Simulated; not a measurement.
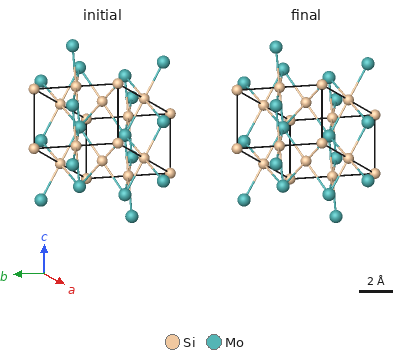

The structure of a crystal of Si2Mo (a generated structure, set up in P6/mmm) (coarse preliminary run) before (left) and after (right) a relaxation, at one scale.

Style: ball-and-stick. Shown: the cell of the calculation, from a free direction.

The calculation used an electronic-structure code, DFT PBE, scalar-relativistic, plane waves, PAW.

Input file:
```yaml
crystal:
  lattice:
    - [5.2238886267, 0.0, 0.0]
    - [-2.6119443134, 4.5240202573, 0.0]
    - [0.0, 0.0, 4.1063683484]
  atoms:
    - { symbol: Si, position: [0.5, 0.0, 0.0] }
    - { symbol: Si, position: [0.0, 0.5, 0.0] }
    - { symbol: Si, position: [0.5, 0.5, 0.0] }
    - { symbol: Si, position: [0.0, 0.0, 0.0] }
    - { symbol: Mo, position: [0.3333333333, 0.6666666667, 0.5] }
    - { symbol: Mo, position: [0.6666666667, 0.3333333333, 0.5] }
basis:
  ecutwfc: 420
kpoints:
  mp_grid: { grid: [6, 6, 4] }
hamiltonian:
  xc: pbe
scf:
  occupations: { method: gaussian, width: 0.1 }
  lower_state_search: "off"
output:
  forces: true
  stress: true
  eigenvalues: true
relax:
  adjacent_minimum: "off"
  f_tol: 0.04
  max_steps: 70
  cell: { stress_tol: 0.4 }
```

Command:
```bash
dft run input.yaml --threads 1 --pin off --max-ram 2560MiB --backend cpu --events-out ev --progress --plain --runs-dir out
```

What changed between the two?

Answer. The atoms keep their places relative to the cell (all moves are under 0.005 Å). The volume changes by +0.8 %, with a = b 5.224 → 5.289 Å (+1.2 %), c 4.106 → 4.039 Å (−1.6 %). Some distances before and after: Mo5–Mo6 3.016 → 3.053 Å, Si1–Mo5 2.547 → 2.531 Å. The space group stays P6/mmm (No. 191). The energy falls by 31.5 meV per cell of the calculation in 2 accepted moves (3 points after the start). All forces vanish by symmetry, so only the cell relaxes. Pressure: −0.01 GPa at the start and −0.14 GPa at the end. At 1 point the geometry stayed and the basis and grid were re-selected for the new cell (energy shift of 0.3 meV per cell of the calculation at most each time). The run took 15 s on 1 thread of Arm Neoverse V2, on a shared host, peak memory 0.36 GiB.

Limits of the set-up: the k-point mesh may be coarse for a cell with partly filled bands.
